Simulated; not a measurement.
## Geometry relaxation of NiSi (part 2 of 2)

The same run, continued: NiSi (Pm-3m, 2 atoms in the cell); DFT, PBE, PAW with the program's default frozen-core files, scalar-relativistic, no spin polarisation; cutoff 420 eV, 14×14×14 k-mesh, Fermi–Dirac smearing of 0.05 eV. The structure was built on a prototype by a generator; it need not be a known phase. Its volume is 0.87 times that of the source entry. It belongs to a series of runs on one base structure; here: CsCl relaxed under pressure, PAW files.

Geometry of the input (Å; fractional positions):
```
2.8541  0.0000  0.0000
0.0000  2.8541  0.0000
0.0000  0.0000  2.8541
Ni 0.0000  0.0000  0.0000
Si 0.5000  0.5000  0.5000
```

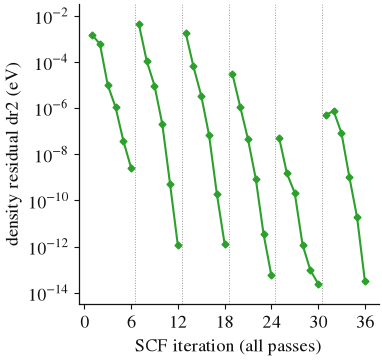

**Figure 1.** Convergence of the self-consistent field: density residual dr2 against the SCF iteration. The dotted lines part the SCF passes of the relaxation: geometry steps, rejected trials and re-solves on a re-selected basis. The 6 passes take 6 iterations each, 36 in all.

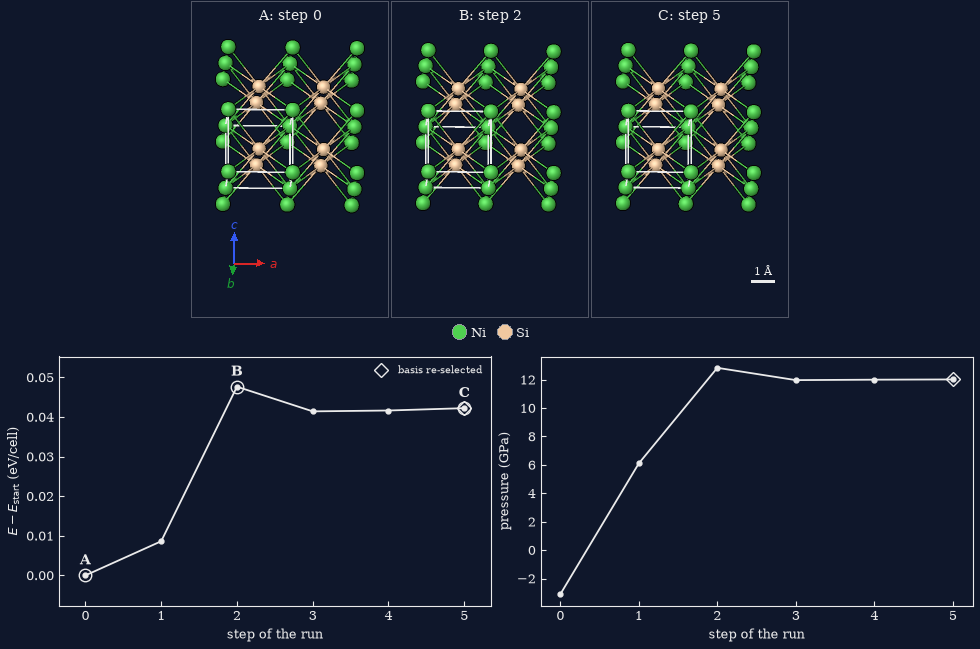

**Figure 2.** Frames of the relaxation (ball-and-stick view of the cell of the calculation, repeated 2 × 2 × 2, seen at an oblique angle) above the curves, on which the letters mark them (the first geometry is step 0 here and step 1 in the log).

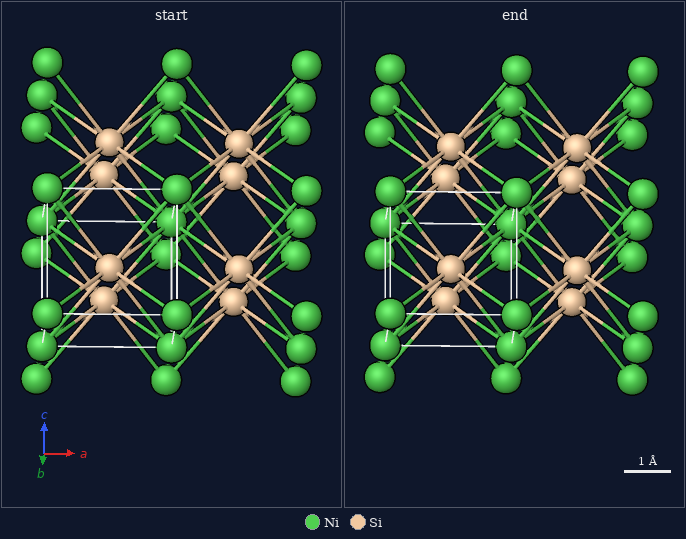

**Figure 3.** Before (left) and after (right) the relaxation, at one scale (ball-and-stick view of the cell of the calculation, repeated 2 × 2 × 2, seen at an oblique angle). No atom moves by more than 0.005 Å relative to the cell. The volume changes by −7.4 %, with a = b = c 2.854 → 2.782 Å (−2.5 %). Distances before and after: Ni1–Si2 2.472 → 2.409 Å. The space group stays Pm-3m (No. 221). The energy rises by 41.6 meV per cell of the calculation in 4 geometry steps. All forces vanish by symmetry, so only the cell relaxes. The pressure goes from −3.11 to 12.02 GPa. A last SCF at the same geometry on a re-selected plane-wave basis shifts the energy by +0.6 meV per cell of the calculation. (Atoms are counted from 1 in the order of the input.)

```
basis re-selected at this cell: Δ(F+E_penalty+E_count) = +5.945e-4 eV, ΔP = +0.017 GPa vs the last step (what re-selecting the basis moved, of the pressure what is left beyond the Pulay correction that the steps carried, after the strain that the cell walked since its last selection, with what the two solves' SCF thresholds leave and, on support functions, any second-order correction that the steps lacked; it is no measure of the basis error at this ecutwfc). This SCF's stress stands 1.66e-2 GPa from its target on what of the cell is left free (relax.cell.stress_tol is 3.00e-2 GPa) and its largest allowed force component is 7.40e-32 eV/Å (relax.f_tol is 5.00e-3 eV/Å): within both
SCF converged after 6 iterations
Free energy (F): -6476.040444 eV
Harris-Foulkes:  -6476.040444 eV  (|F-HF|=9.09e-13)
Internal energy: -6476.036719 eV  (E = F + TS)
E sigma→0 (E₀):  -6476.038581 eV
Entropy (-TS):   -0.003725 eV (-1.862 meV/atom)
Fermi energy:    17.801554 eV
--- Per-component energies (eV) ---
  E_band       = -272.122900
  E_kinetic    = 331.488396
  E_local      = -4198.469721  (includes V_loc(G=0)·N_el)
  E_nonlocal   = 662.145217
  E_hartree    = 1812.651978
  E_xc         = -143.356830
  E_vxc        = -160.716333  (∫ρ·V_xc dr)
  E_paw        = -2144.659130  (= ΣΔE_a)
  E_vpaw       = -531.874905  (= ΣTr[D̂ρ^β])
  E_aug_tail   = 0.000501  (compensation charges beyond the density's cutoff)
  E_ewald      = -2795.837130
  E_smearing   = -0.003725  (= −TS)
  E_closure    = -0.000000  (closes the sum)
  Σ components = -6476.040444   (vs F -6476.040444, Δ=0.00e0)
--- Forces (eV/Å), atoms counted from 1 ---
  atom   1  Ni    -0.00000000     0.00000000    -0.00000000
  atom   2  Si     0.00000000    -0.00000000     0.00000000
  max |Σ_I F_I| component: 1.48e-31 eV/Å
--- Stress (GPa, compression-positive) ---
       12.016639       0.000000       0.000000
        0.000000      12.016639       0.000000
        0.000000       0.000000      12.016639
  P = ⅓ Tr σ = 12.0166 GPa (120.166 kbar)
--- Band table (eV; the first three rows and the last of 120) ---
  k-point 0: bands = ["-86.5628", "-46.9661", "-46.9661", "-46.9661", "2.9826", "13.1418", "13.1418", "15.1988", "15.1988", "15.1988", "20.2377", "20.2377", "20.2377", "24.5048", "24.5048"]
  k-point 1: bands = ["-86.5627", "-46.9679", "-46.9660", "-46.9660", "3.0806", "13.0977", "13.1714", "15.1293", "15.1293", "15.2049", "19.5047", "20.3933", "20.3933", "24.4896", "25.1660"]
  k-point 2: bands = ["-86.5623", "-46.9729", "-46.9656", "-46.9656", "3.3730", "12.9099", "13.2557", "14.9488", "14.9488", "15.2220", "18.1746", "20.8334", "20.8334", "24.4448", "26.2070"]
  k-point 119: bands = ["-86.5555", "-46.9951", "-46.9951", "-46.9951", "11.3335", "11.3335", "11.3335", "15.7673", "15.9168", "15.9168", "18.3392", "18.3392", "18.3392", "20.1528", "20.1528"]
--- Relaxed structure (5 steps of the walk, 5 accepted, 1 SCFs on fresh bases) ---
  F+E_penalty+E_count = -6476.04044379 eV   max|allowed force component| = 7.396e-32 eV/Å   (the final SCF, on the basis selected at the relaxed cell)
  cell:  # Å, volume = 21.5226 Å³
    - [2.7816212506845233, 9.30866139787164e-34, -4.49383653690355e-34]
    - [-9.950638046000719e-34, 2.7816212506845233, 0.0]
    - [4.493836536903551e-34, 0.0, 2.7816212506845233]
  atoms:
    - { symbol: Ni, position: [5.623293036331748e-36, 7.029116295413249e-37, -7.0291162954142475e-37] }
    - { symbol: Si, position: [0.5, 0.5, 0.5] }
```

**Trajectory as extended XYZ (Å, eV, eV/Å), 6 frames, from step=1 to step=6**
```
2
Lattice="2.8541 0.0000 0.0000 0.0000 2.8541 0.0000 0.0000 0.0000 2.8541" Properties=species:S:1:pos:R:3:forces:R:3 step=1 energy=-6476.08268 pressure_GPa=-3.11
Ni    0.0000    0.0000    0.0000    0.0000   0.0000   0.0000
Si    1.4270    1.4270    1.4270    0.0000   0.0000   0.0000
2
Lattice="2.8069 0.0000 0.0000 0.0000 2.8069 0.0000 0.0000 0.0000 2.8069" Properties=species:S:1:pos:R:3:forces:R:3 step=2 energy=-6476.07405 pressure_GPa=6.11
Ni    0.0000    0.0000    0.0000    0.0000   0.0000   0.0000
Si    1.4034    1.4034    1.4034    0.0000   0.0000   0.0000
2
Lattice="2.7783 0.0000 0.0000 0.0000 2.7783 0.0000 0.0000 0.0000 2.7783" Properties=species:S:1:pos:R:3:forces:R:3 step=3 energy=-6476.03502 pressure_GPa=12.83
Ni    0.0000    0.0000    0.0000    0.0000   0.0000   0.0000
Si    1.3891    1.3891    1.3891    0.0000   0.0000   0.0000
2
Lattice="2.7817 0.0000 0.0000 0.0000 2.7817 0.0000 0.0000 0.0000 2.7817" Properties=species:S:1:pos:R:3:forces:R:3 step=4 energy=-6476.04125 pressure_GPa=11.97
Ni    0.0000    0.0000    0.0000    0.0000   0.0000   0.0000
Si    1.3909    1.3909    1.3909    0.0000   0.0000   0.0000
2
Lattice="2.7816 0.0000 0.0000 0.0000 2.7816 0.0000 0.0000 0.0000 2.7816" Properties=species:S:1:pos:R:3:forces:R:3 step=5 energy=-6476.04104 pressure_GPa=12.00
Ni    0.0000    0.0000    0.0000    0.0000   0.0000   0.0000
Si    1.3908    1.3908    1.3908    0.0000   0.0000   0.0000
2
Lattice="2.7816 0.0000 0.0000 0.0000 2.7816 0.0000 0.0000 0.0000 2.7816" Properties=species:S:1:pos:R:3:forces:R:3 step=6 energy=-6476.04044 pressure_GPa=12.02
Ni    0.0000    0.0000    0.0000    0.0000   0.0000   0.0000
Si    1.3908    1.3908    1.3908    0.0000   0.0000   0.0000
```

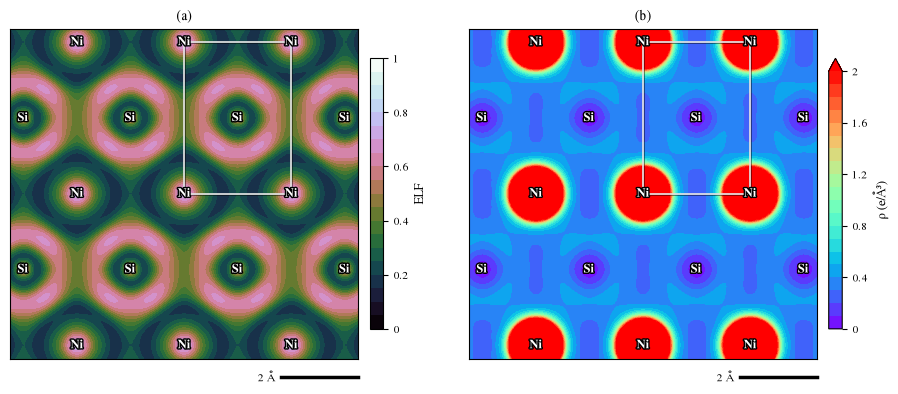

**Figure 4.** (a) electron localisation function; (b) valence electron density on the (110) plane of the conventional cell. Atoms in the plane: Ni and Si. Si–Ni (2.41 Å): ρ is about 0.4 e/Å³ halfway; the ELF is about 0.45 at the midpoint. Away from the nuclei the density in this plane falls to 0.26 e/Å³ at its lowest. The strong features right at Ni lie inside the PAW spheres (semicore, d or f shells) and say nothing about bonding. The plotted fields are those of the smooth pseudo-waves, so they aren't physical inside the PAW spheres.

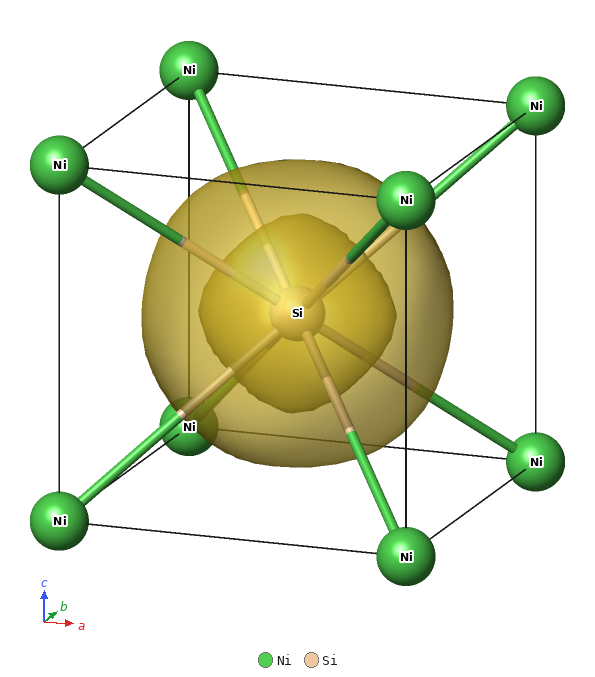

**Figure 5.** Isosurface of the ELF at 0.5 (yellow), seen slightly off an axis. Only the valence region is drawn (cores and ρ < 0.01 e/Å³ removed). Sticks mark near contacts. The outline is the cell set on symmetry axes. Values along some short contacts: Si–Ni (2.41 Å): the ELF is about 0.45 at the midpoint.

**Key numbers**

```tsv
quantity	value
outcome	converged
space group (tolerance 0.01 Å)	Pm-3m (221)
electrons treated	22
free energy	−6476.0404 eV
Fermi energy	17.802 eV
pressure	12.02 GPa
final volume	21.52 Å³
largest force (length of the vector) at the end	under 0.001 eV/Å
final cell	a = 2.782 Å, b = 2.782 Å, c = 2.782 Å, α = 90.00°, β = 90.00°, γ = 90.00°
wall time	5.8 s
peak memory	0.38 GiB
```

**Remarks**

The run has no spin polarisation, so a magnetic state may lie lower. The cell was relaxed to the target pressure of the input; what is minimised is then the enthalpy E + pV.

Hardware used: one thread of AMD EPYC 9R45 (Zen 5). The host was shared, and the program was a development build.
